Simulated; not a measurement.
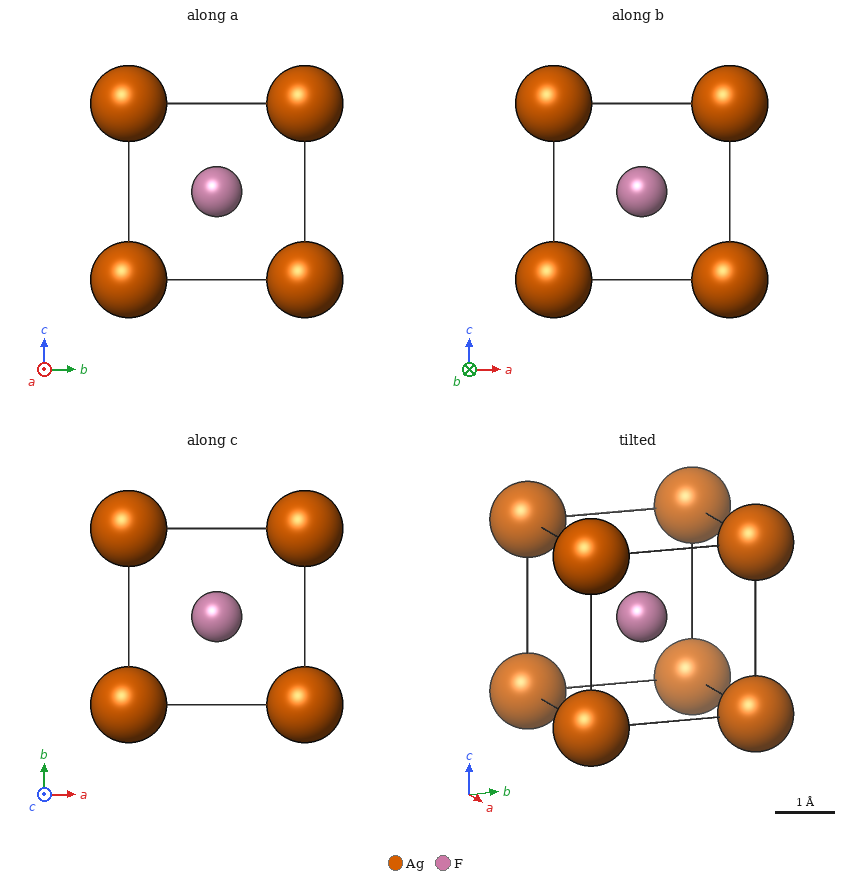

A spheres-only picture of a crystal structure, seen along the a axis, along the b axis, along the c axis and slightly off an axis. Lines trace the edges of the conventional unit cell.

Lattice parameters: a = 3.035 Å, b = 3.035 Å, c = 3.035 Å, α = 90.00°, β = 90.00°, γ = 90.00°. Put a along x and b in the xy plane.

Q: Reconstruct the structure as a POSCAR file.

A:
```
Ag F
1.0
     3.035    0.000    0.000
     0.000    3.035    0.000
     0.000    0.000    3.035
Ag F
1 1
Direct
  0.0000 0.0000 0.0000
  0.5000 0.5000 0.5000
```

Its origin is a structure type filled with these elements by a generator (whether the compound takes this form wasn't checked). Earlier steps of the study may have refined or changed the cell and positions. It went into a calculation with the program.

Timing: the PBE single point behind this (4 atoms in its input) needed 2.1 s of wall time on one thread of Intel Xeon Platinum 8488C (Sapphire Rapids), with a peak memory of 0.41 GiB. The host was shared with other jobs. The program was a development build.
